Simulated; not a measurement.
## Si16O: molecular dynamics (part 1 of 2)

Si16O (defect cell, 17 atoms in the cell), computed with DFT LDA, scalar-relativistic, plane waves, PAW, PAW set soft_1, spin-polarised.

One setting was made poor on purpose. It belongs to a series of runs on one base structure; here: dynamics from the last frame of the run before. Figures and captions count atoms from 1; the log counts them from 0 in places.

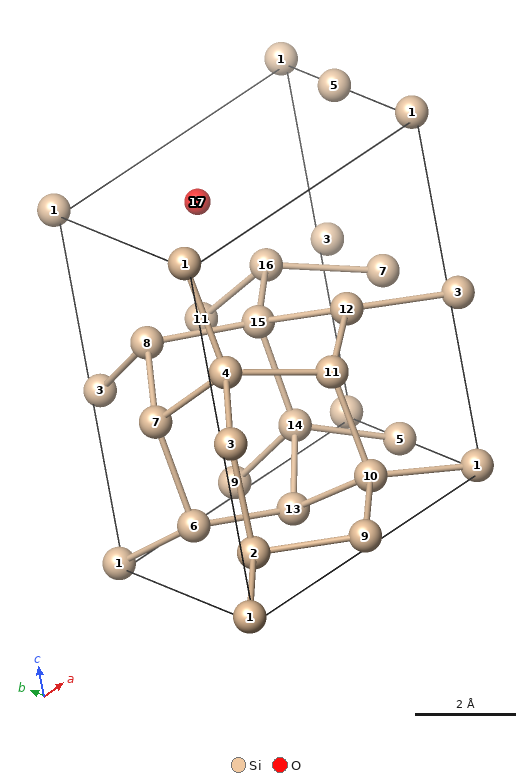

**Figure 1.** The input geometry (ball-and-stick view of the cell of the calculation, seen slightly off an axis; atoms are numbered from 1 in the order of the input). An atom can appear more than once, as a periodic image.

Results in brief

```tsv
quantity	value
outcome	finished
mean temperature over the second half	745 K
trajectory	90 steps, 135 fs
ensemble	nvt_langevin
temperature in the input	840.0 K
time step	1.5 fs
electrons treated	70
potential energy (free energy of the electrons) (last step)	−10290.2767 eV
Fermi energy (last step)	6.467 eV
net moment of the cell (last step)	0.00 μB
integrated absolute moment (last step)	0.00 μB
largest force (length of the vector) (last step)	3.227 eV/Å
hardware	1 thread of Intel Xeon (Sapphire Rapids), 192 GiB of memory available, shared host
wall time	17 min
peak memory	0.65 GiB
```

Notes

The program warns: the PAW datasets were made with another functional; starting moments were lost or changed. A deliberately poor setting: tiny smearing. The input asks for low accuracy. The k-point mesh may be coarse for a cell of this size, so the results may not be converged. So short a trajectory is not equilibrated. The logged temperature at the start can lie below the typed one, since it is counted over all degrees of freedom.

Input file
```yaml
accuracy: low
crystal:
  lattice:
    - [0.0, 5.43, 5.43]
    - [5.43, 0.0, 5.43]
    - [5.43, 5.43, 0.0]
  atoms:
    - { symbol: Si, position: [-0.00864611, 0.01179969, 0.0191565] }
    - { symbol: Si, position: [0.12110286, 0.15566884, 0.1233151] }
    - { symbol: Si, position: [0.02962389, -0.01409855, 0.49615468] }
    - { symbol: Si, position: [0.1284528, 0.12892849, 0.63403022] }
    - { symbol: Si, position: [-0.05286202, 0.51843974, 0.0372898] }
    - { symbol: Si, position: [0.12657585, 0.62198795, 0.12659172] }
    - { symbol: Si, position: [-0.00802724, 0.49500269, 0.49719587] }
    - { symbol: Si, position: [0.07395523, 0.61832346, 0.66776222] }
    - { symbol: Si, position: [0.48453341, -0.02649339, 0.04295794] }
    - { symbol: Si, position: [0.62427632, 0.13186354, 0.12937195] }
    - { symbol: Si, position: [0.49375324, 0.01858492, 0.49581825] }
    - { symbol: Si, position: [0.64495074, 0.11840322, 0.59509475] }
    - { symbol: Si, position: [0.48013264, 0.51952951, 0.03858707] }
    - { symbol: Si, position: [0.58937939, 0.60760586, 0.21528014] }
    - { symbol: Si, position: [0.46091767, 0.48297943, 0.58181511] }
    - { symbol: Si, position: [0.60236608, 0.62879211, 0.66009953] }
    - { symbol: O, position: [0.52821184, 0.94537847, 0.82263851], spin: 1.0 }
magnetization:
  spin_polarized: true
basis:
  ecutwfc: 420.0
kpoints:
  mp_grid: { grid: [2, 2, 2] }
hamiltonian:
  xc: lda
  pseudopotentials: { kind: paw, paw: { folder: soft_1 } }
scf:
  occupations: { method: fermi_dirac, width: 0.002 }
  lower_state_search: "off"
  max_iter: 73
md:
  timestep: 1.5
  n_steps: 90
  ensemble: nvt_langevin
  temperature: 840.0
  initial_velocities: maxwell_boltzmann
  seed: 304495
  friction: 0.01
```

Run as:
```bash
dft run input.yaml --threads 1 --pin off --max-ram 3072MiB --backend cpu --events-out ev --progress --plain --runs-dir out
```

What the program printed
```
Warning: md: disabling space-group detection — thermal motion breaks the input geometry's symmetry, so no spatial operation reduces the k-mesh or symmetrises the density; time reversal is kept, so that k and −k are solved as one point where they differ and the mesh holds both, and exact exchange and, on two spinor components, a DFT+U term hold to it where the run has them: on two components no moment then forms, and a state that bears one, which a typed moment (crystal.atoms[].spin; refused beside efield: under a hybrid functional) reaches, can lie lower, under hf by electronvolts; crystal.symmetry.detect: false (a key that needs symmetry detection or time reversal refuses this as the deck is read) with time_reversal: false beside it drops time reversal too
Warning: [file] the record states the generating functional pbe (its physics header spells it `PBE`), which answers neither for hamiltonian.xc's functional nor for the lda family's — results may be inconsistent (PPs are generated against a specific XC)
Warning: [file] the record states the generating functional pbe (its physics header spells it `PBE`), which answers neither for hamiltonian.xc's functional nor for the lda family's — results may be inconsistent (PPs are generated against a specific XC)
Engine: dft, x86_64-unknown-linux-gnu
Pseudopotentials: kind: paw
Pseudopotential: Si, paw, valence charge 4, recommended cutoff 420 eV (normal), [file]
Pseudopotential: O, paw, valence charge 6, recommended cutoff 420 eV (normal), [file]
Functional definition: SPW92
  exchange = slater_x
  correlation = pw_c
Crystal: 17 atoms, lattice volume = 320.206 Å³
Basis set: ecut = 420 eV, 6231 PW (Γ)
Bands: 53, of which v1, the nominal top of the filled ones, is band 35 counted from 1 (34 counted from 0)
Symmetry: 1 space group operations
k-points: 8
Non-local potential: Si, projectors of the file, l = 0: 2, l = 1: 2, l = 2: 1
Non-local potential: O, projectors of the file, l = 0: 2, l = 1: 2, l = 2: 1
PAW form: soft (Blöchl's): semilocal exchange-correlation on the pseudo side does not see the compensation charge
PAW frozen core: Si, regenerated for the run's functional, and the local potential with it (the file was generated under x = pbe(κ = 0.804, μ = 0.2195149727645171), c = pbe(β = 0.06672455060314922))
PAW frozen core: O, regenerated for the run's functional, and the local potential with it (the file was generated under x = pbe(κ = 0.804, μ = 0.2195149727645171), c = pbe(β = 0.06672455060314922))
PAW one-centre angular grid: Si, 110 points (default); XC on 64 Gauss nodes
PAW one-centre angular grid: O, 110 points (default); XC on 64 Gauss nodes
Initial density: superposition of atomic densities (chi_scale 0.1, normalization cell, long waves kept (reshape's long-wave potential 0.45 eV rms))
Starting moments: Σ|m| = 1 μB on 1 of 17 sites
Initial wavefunctions: pseudopotential atomic-orbital guess
Functional: x = slater, c = lda
SCF iter   1: F=—  HF=-10296.311572 eV  |F-HF|=—  |Δ(HF+E_count)|=         —  Δρ=4.26e-2 (↑4.26e-2 ↓2.82e-2)  dr2=2.51e1  dr2_m=3.68e-1  M=0.250 μB ∫|m|=0.518 μB  β_m=0.30  ethr=3.10e-3  ⟨swp⟩=8.9  Hψ=4857  notcnv=0  defer=66
preconditioner: auto → Resta (q_TF=auto, 2.118 Å⁻¹)  ε∞=5.4  [insulator: Δε(μ)=0.128 eV  Ē_g=8.177 eV  σ=0.002 eV  W_gap=1.00  n_scr=58 (ndim 8)  ℏωp=17.2 eV  f_vac=0.000  D(μ)=0.00/eV (n_scr^D=0)  ε∞_Penn≈5.4]
spin=Collinear: Resta preconditioning applied to the charge; magnetization (m = ρ↑ − ρ↓) channel mixes plain (no charge-response kernel on spin).
SCF iter   2: F=—  HF=-10292.880110 eV  |F-HF|=—  |Δ(HF+E_count)|=    3.43e0  Δρ=2.37e-2 (↑2.10e-2 ↓2.37e-2)  dr2=6.18e0  dr2_m=3.67e-1  M=0.000 μB ∫|m|=0.259 μB  β_m=0.30  ethr=3.10e-3  ⟨swp⟩=3.6  Hψ=1862  notcnv=0  defer=168
SCF iter   3: F=—  HF=-10291.731454 eV  |F-HF|=—  |Δ(HF+E_count)|=    1.15e0  Δρ=1.53e-2 (↑1.42e-2 ↓1.53e-2)  dr2=2.34e0  dr2_m=2.25e-1  M=0.000 μB ∫|m|=0.190 μB  β_m=0.30  ethr=3.10e-3  ⟨swp⟩=3.3  Hψ=1416  notcnv=0  defer=174
SCF iter   4: F=—  HF=-10291.059307 eV  |F-HF|=—  |Δ(HF+E_count)|=   6.72e-1  Δρ=7.53e-3 (↑7.53e-3 ↓6.89e-3)  dr2=1.23e-1  dr2_m=1.35e-1  M=0.000 μB ∫|m|=0.139 μB  β_m=0.30  ethr=3.10e-3  ⟨swp⟩=3.7  Hψ=1487  notcnv=0  defer=172
SCF iter   5: F=—  HF=-10291.060999 eV  |F-HF|=—  |Δ(HF+E_count)|=   1.69e-3  Δρ=5.61e-3 (↑4.86e-3 ↓5.61e-3)  dr2=1.28e-2  dr2_m=7.81e-2  M=0.000 μB ∫|m|=0.107 μB  β_m=0.30  ethr=1.75e-4  ⟨swp⟩=3.2  Hψ=1472  notcnv=0  defer=171
SCF iter   6: F=—  HF=-10291.074619 eV  |F-HF|=—  |Δ(HF+E_count)|=   1.36e-2  Δρ=4.09e-3 (↑3.86e-3 ↓4.09e-3)  dr2=3.97e-3  dr2_m=4.54e-2  M=0.000 μB ∫|m|=0.082 μB  β_m=0.30  ethr=1.82e-5  ⟨swp⟩=2.4  Hψ=1294  notcnv=0  defer=171
SCF iter   7: F=—  HF=-10291.082990 eV  |F-HF|=—  |Δ(HF+E_count)|=   8.37e-3  Δρ=3.15e-3 (↑3.15e-3 ↓2.85e-3)  dr2=4.81e-4  dr2_m=2.64e-2  M=0.000 μB ∫|m|=0.064 μB  β_m=0.30  ethr=5.67e-6  ⟨swp⟩=2.6  Hψ=1250  notcnv=0  defer=171
Mixer restart at iter 7: flushing history
spin-set hold released at iteration 7 (site moments contracting): the magnetisation degrees of freedom join the quasi-Newton model from the next iteration; the mixer history was flushed
SCF iter   8: F=—  HF=-10291.087424 eV  |F-HF|=—  |Δ(HF+E_count)|=   4.43e-3  Δρ=2.32e-3 (↑2.32e-3 ↓2.27e-3)  dr2=1.25e-4  dr2_m=1.55e-2  M=0.000 μB ∫|m|=0.050 μB  β_m=0.65  ethr=6.87e-7  ⟨swp⟩=2.8  Hψ=1445  notcnv=0  defer=171
SCF iter   9: F=—  HF=-10291.093788 eV  |F-HF|=—  |Δ(HF+E_count)|=   6.36e-3  Δρ=3.75e-4 (↑3.75e-4 ↓1.87e-4)  dr2=7.48e-4  dr2_m=3.91e-5  M=0.000 μB ∫|m|=0.004 μB  β_m=0.54  ethr=1.79e-7  ⟨swp⟩=4.2  Hψ=2226  notcnv=0  defer=171
SCF iter  10: F=—  HF=-10291.093631 eV  |F-HF|=—  |Δ(HF+E_count)|=   1.57e-4  Δρ=7.30e-5 (↑7.18e-5 ↓7.30e-5)  dr2=1.28e-6  dr2_m=1.52e-5  M=0.000 μB ∫|m|=0.002 μB  β_m=0.77  ethr=1.79e-7  ⟨swp⟩=3.2  Hψ=1721  notcnv=0  defer=171
SCF iter  11: F=—  HF=-10291.093609 eV  |F-HF|=—  |Δ(HF+E_count)|=   2.21e-5  Δρ=2.17e-5 (↑2.17e-5 ↓1.90e-5)  dr2=1.40e-7  dr2_m=1.19e-6  M=0.000 μB ∫|m|=0.001 μB  β_m=0.88  ethr=1.83e-9  ⟨swp⟩=2.1  Hψ=1301  notcnv=0  defer=171
iter 12 did not close the SCF: its close was put off for a magnetic moment that had not settled (scf_convergence_deferred on its scf_iter line)
SCF iter  12: F=-10291.093610 eV  HF=-10291.093610 eV  |F-HF|=3.78e-10  |Δ(HF+E_count)|=   1.28e-6  Δρ=7.71e-7 (↑7.71e-7 ↓6.90e-7)  dr2=6.17e-9  dr2_m=7.53e-10  M=0.000 μB ∫|m|=0.000 μB  β_m=0.93  ethr=1.43e-10  ⟨swp⟩=5.0  Hψ=3044  notcnv=0
SCF iter  13: F=-10291.093610 eV  HF=-10291.093610 eV  |F-HF|=1.84e-10  |Δ(HF+E_count)|=   1.21e-9  Δρ=2.09e-7 (↑1.93e-7 ↓2.09e-7)  dr2=8.72e-10  dr2_m=2.75e-11  M=0.000 μB ∫|m|=0.000 μB  ethr=8.81e-12  ⟨swp⟩=1.4  Hψ=2110  notcnv=0
WARN: the starting moments were not kept: the SCF closed with an absolute magnetisation of 8.5e-6 μB, where they sum to 1 μB in size (1 site). That is at most 0.1 of that sum. Measured as dr2_m measures the in/out step, that magnetisation stands 2.1e-12 eV from none, at or under the dr2_threshold of 1.0e-7 eV: it is no larger than a step whose dr2_m would equal this threshold. The system may hold no moment; this SCF shows only that its start led to no more than that. To try another start: raise the starting moments (crystal.atoms[].spin, magnetization.per_species, magnetization.initial_magnetization, or on a non-collinear deck that types none of these the spinor_matrix: blocks that start its atoms; where the total moment is fixed, keep their sum and leave initial_magnetization as it is; typed ones take the place of any that the run laid by itself, positive ones on a crystal's lanthanoids without a Hubbard term where scf.initial_density.shell_occupations: [] is typed) or, if the notice of its spin-set hold's release reads "site moments contracting" or "site moments show no strong build", lengthen the hold (scf.mixing.spin_hold: { on: { confirm: 4 } }). Each may lead to a state that holds a moment. A second SCF, from the converged charge density, with the starting moments and any scf.initial_density.shell_occupations laid on it anew, would have followed, and was not run: the deck does not ask for one (magnetization.retry_lost_moments is false, the default). To let it run, set magnetization.retry_lost_moments: true and run the deck again, where that key's refused combinations let it; where memory then withholds it, that run's warning says so.
SCF 1 converged in 13 iterations: F = -10291.093610 eV  dr2 = 8.72e-10
  greatest PAW one-centre occupation: 0.868 electrons in one spin orbital (limit 2), on the O atom at site 16 (counted from 0), in its partial waves of l = 0
md step     0: t =     0.00 fs  T =   790.6 K  F+E_penalty+E_count = -10291.09361032 eV  E_kin = 1.737254 eV  (13 SCF iters)
Initial density: handed on by an earlier stage of this run
Starting moments: Σ|m| = 1 μB on 1 of 17 sites; this step starts from the density that it was given
Initial wavefunctions: those handed on with the density
iter 1 solved again at ethr=7.89e-6 eV; its pass at ethr=3.10e-3 eV (dr2=5.52e-3 eV) is discarded
SCF iter   1: F=—  HF=-10290.979096 eV  |F-HF|=—  |Δ(HF+E_count)|=         —  Δρ=9.01e-4 (↑9.01e-4 ↓7.97e-4)  dr2=7.44e-3  dr2_m=7.43e-4  M=0.000 μB ∫|m|=0.004 μB  β_m=0.30  ethr=7.89e-6  ⟨swp⟩=7.2  Hψ=5138  notcnv=0
preconditioner: auto → Resta (q_TF=auto, 2.118 Å⁻¹)  ε∞=5.5  [insulator: Δε(μ)=0.196 eV  Ē_g=8.058 eV  σ=0.002 eV  W_gap=1.00  n_scr=58 (ndim 8)  ℏωp=17.1 eV  f_vac=0.000  D(μ)=0.00/eV (n_scr^D=0)  ε∞_Penn≈5.5]
spin=Collinear: Resta preconditioning applied to the charge; magnetization (m = ρ↑ − ρ↓) channel mixes plain (no charge-response kernel on spin).
SCF iter   2: F=—  HF=-10290.978051 eV  |F-HF|=—  |Δ(HF+E_count)|=   1.04e-3  Δρ=6.36e-4 (↑6.36e-4 ↓5.67e-4)  dr2=3.29e-3  dr2_m=4.00e-4  M=0.000 μB ∫|m|=0.003 μB  β_m=0.62  ethr=7.89e-6  ⟨swp⟩=1.1  Hψ=864  notcnv=0
SCF iter   3: F=—  HF=-10290.977401 eV  |F-HF|=—  |Δ(HF+E_count)|=   6.50e-4  Δρ=9.48e-5 (↑8.62e-5 ↓9.48e-5)  dr2=7.89e-5  dr2_m=6.00e-6  M=0.000 μB ∫|m|=0.001 μB  β_m=0.63  ethr=4.70e-6  ⟨swp⟩=4.5  Hψ=2000  notcnv=0
SCF iter   4: F=—  HF=-10290.977355 eV  |F-HF|=—  |Δ(HF+E_count)|=   4.61e-5  Δρ=4.52e-5 (↑4.52e-5 ↓4.43e-5)  dr2=1.76e-5  dr2_m=1.07e-6  M=0.000 μB ∫|m|=0.000 μB  β_m=0.62  ethr=1.13e-7  ⟨swp⟩=3.4  Hψ=1835  notcnv=0
SCF iter   5: F=—  HF=-10290.977352 eV  |F-HF|=—  |Δ(HF+E_count)|=   2.79e-6  Δρ=1.01e-5 (↑1.01e-5 ↓9.89e-6)  dr2=1.00e-6  dr2_m=5.94e-8  M=0.000 μB ∫|m|=0.000 μB  β_m=0.69  ethr=2.52e-8  ⟨swp⟩=2.0  Hψ=1372  notcnv=0
[...]
the starting moments were not kept: the SCF closed with an absolute magnetisation of 5.4e-7 μB, where they sum to 1 μB in size (1 site). That is at most 0.1 of that sum. Measured as dr2_m measures the in/out step, that magnetisation stands 1.0e-14 eV from none, at or under the dr2_threshold of 1.0e-7 eV: it is no larger than a step whose dr2_m would equal this threshold.
  greatest PAW one-centre occupation: 0.869 electrons in one spin orbital (limit 2), on the O atom at site 16 (counted from 0), in its partial waves of l = 0
md step     1: t =     1.50 fs  T =   657.4 K  F+E_penalty+E_count = -10290.97735208 eV  E_kin = 1.444637 eV  (8 SCF iters)
[... from here on the SCF iterations and repeated set-up lines of each step are left out, up to the last step ...]
md step     2: t =     3.00 fs  T =   587.0 K  F+E_penalty+E_count = -10290.85640383 eV  E_kin = 1.289777 eV  (8 SCF iters)
md step     3: t =     4.50 fs  T =   509.2 K  F+E_penalty+E_count = -10290.73770095 eV  E_kin = 1.118975 eV  (8 SCF iters)
md step     4: t =     6.00 fs  T =   418.3 K  F+E_penalty+E_count = -10290.63349373 eV  E_kin = 0.919157 eV  (8 SCF iters)
md step     5: t =     7.50 fs  T =   398.7 K  F+E_penalty+E_count = -10290.55325784 eV  E_kin = 0.876160 eV  (7 SCF iters)
md step     6: t =     9.00 fs  T =   423.7 K  F+E_penalty+E_count = -10290.49699966 eV  E_kin = 0.931064 eV  (7 SCF iters)
md step     7: t =    10.50 fs  T =   422.7 K  F+E_penalty+E_count = -10290.45530585 eV  E_kin = 0.928740 eV  (7 SCF iters)
md step     8: t =    12.00 fs  T =   402.8 K  F+E_penalty+E_count = -10290.43152263 eV  E_kin = 0.885216 eV  (7 SCF iters)
md step     9: t =    13.50 fs  T =   402.7 K  F+E_penalty+E_count = -10290.45599407 eV  E_kin = 0.884875 eV  (7 SCF iters)
md step    10: t =    15.00 fs  T =   402.2 K  F+E_penalty+E_count = -10290.52465040 eV  E_kin = 0.883906 eV  (7 SCF iters)
md step    11: t =    16.50 fs  T =   437.8 K  F+E_penalty+E_count = -10290.61951571 eV  E_kin = 0.962131 eV  (7 SCF iters)
md step    12: t =    18.00 fs  T =   518.7 K  F+E_penalty+E_count = -10290.73126274 eV  E_kin = 1.139866 eV  (7 SCF iters)
md step    13: t =    19.50 fs  T =   601.6 K  F+E_penalty+E_count = -10290.85350155 eV  E_kin = 1.322071 eV  (6 SCF iters)
md step    14: t =    21.00 fs  T =   671.0 K  F+E_penalty+E_count = -10290.98434600 eV  E_kin = 1.474491 eV  (7 SCF iters)
md step    15: t =    22.50 fs  T =   739.1 K  F+E_penalty+E_count = -10291.11841230 eV  E_kin = 1.624167 eV  (7 SCF iters)
md step    16: t =    24.00 fs  T =   775.3 K  F+E_penalty+E_count = -10291.24312898 eV  E_kin = 1.703550 eV  (7 SCF iters)
md step    17: t =    25.50 fs  T =   834.3 K  F+E_penalty+E_count = -10291.35845628 eV  E_kin = 1.833292 eV  (7 SCF iters)
md step    18: t =    27.00 fs  T =   839.0 K  F+E_penalty+E_count = -10291.45898336 eV  E_kin = 1.843666 eV  (8 SCF iters)
md step    19: t =    28.50 fs  T =   891.3 K  F+E_penalty+E_count = -10291.53676515 eV  E_kin = 1.958619 eV  (8 SCF iters)
md step    20: t =    30.00 fs  T =   930.5 K  F+E_penalty+E_count = -10291.59124290 eV  E_kin = 2.044626 eV  (8 SCF iters)
md step    21: t =    31.50 fs  T =   990.9 K  F+E_penalty+E_count = -10291.62021122 eV  E_kin = 2.177439 eV  (7 SCF iters)
md step    22: t =    33.00 fs  T =  1038.3 K  F+E_penalty+E_count = -10291.62390904 eV  E_kin = 2.281627 eV  (8 SCF iters)
```
